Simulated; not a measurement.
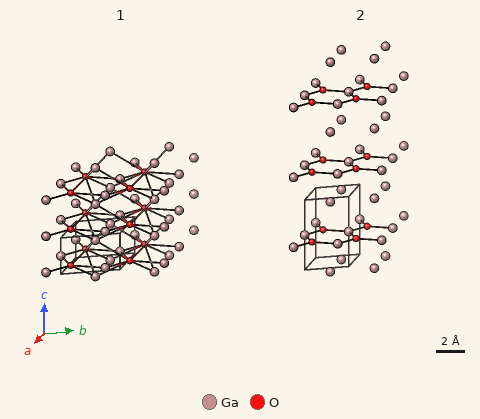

Two geometries of crystalline Ga2O (a generated structure, set up in P-6m2) (coarse preliminary run), drawn at one scale. One is the start of a relaxation, the other its converged end. The picture is a ball-and-stick view of the cell of the calculation, repeated 2 × 2 × 3 with one cell outlined, seen slightly off an axis.

The calculation used DFT PBE, scalar-relativistic, plane waves, PAW. (plane-wave cutoff 420 eV; k-point mesh 6 × 6 × 6; occupations gaussian; smearing width 0.1 eV; no spin polarisation; cell and atoms relaxed; force threshold 0.04 eV/Å; at most 70 steps)

**Which one is relaxed?**

Structure 2 is the relaxed one. After 24 accepted moves (29 points after the start) the energy has fallen by 1.729 eV per cell of the calculation. All forces vanish by symmetry, so only the cell relaxes. The pressure goes from −7.47 to 0.03 GPa. The SCF was repeated 5 times at an unchanged geometry on a basis and grid sized afresh for the cell, which shifted the energy by 98.5 meV per cell of the calculation at most. The atoms keep their places relative to the cell (all moves are under 0.005 Å). The drawn cell changes as follows: a = b 4.525 → 3.374 Å (−25.4 %), c 2.769 → 5.343 Å (+93.0 %); the volume changes by +7.3 %. Near-neighbour distances that change, for instance: Ga–O 2.613 → 1.948 Å, Ga–O 2.957 → 3.306 Å. The space group stays P-6m2 (No. 187).

Limits of the set-up: the k-point mesh may be coarse for a cell with partly filled bands.

Run time: the PBE cell relaxation behind this (3 atoms in its input) took 26 s of wall time on one thread of AMD EPYC 9R45 (Zen 5), with a peak memory of 0.41 GiB. The command was `dft run input.yaml --threads 1 --pin off --max-ram 2560MiB --backend cpu --events-out ev --progress --plain --runs-dir out`. The host was shared, and the program was a development build.
